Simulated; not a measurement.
System: zincblende CdTe, space group F-43m (No. 216), 2 atoms in the primitive cell; at the first point, cubic a = 6.555 Å, relaxed at zero pressure beforehand. The cell is squeezed uniformly and kept in this structure, whether or not it stays the stable one. Computed with an electronic-structure code: r2SCAN, all-electron LAPW, no spin polarisation, no spin-orbit coupling, 11×11×11 k mesh, Fermi-Dirac smearing of 0.1 eV.

> How will the gap change from 0 GPa to 98 GPa?

The gap first widens from 1.18 eV to 2.10 eV at 29 GPa, then narrows to 1.06 eV at 98 GPa.

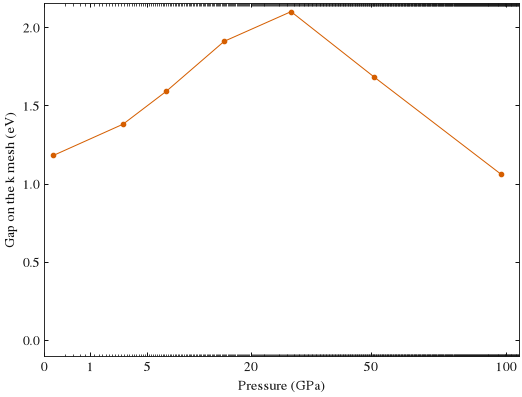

Smallest gap on the k mesh (the pressure axis goes as the square root).

| pressure | gap (eV) | V/V0 |
| --- | --- | --- |
| 0 GPa | 1.18 | 1.00 |
| 2.9 GPa | 1.38 | 0.94 |
| 7 GPa | 1.59 | 0.88 |
| 15 GPa | 1.91 | 0.80 |
| 29 GPa | 2.10 | 0.72 |
| 51 GPa | 1.68 | 0.64 |
| 98 GPa | 1.06 | 0.55 |

Spin-orbit coupling is left out, which matters for Te. LDA, GGA and most meta-GGA functionals understate gaps. A mesh with an odd division misses points of the zone boundary, where band edges can lie.

Timing: 7 timed runs behind this (inputs of 2 atoms) took 44 to 76 s of wall time each (median 54 s), on one thread of Arm Neoverse V1. Launch command: `dft run input.yaml --threads 1 --pin off --max-ram 2048MiB --backend cpu --events-out ev --progress --plain --runs-dir out`. The hosts were shared, and the program was a development build.
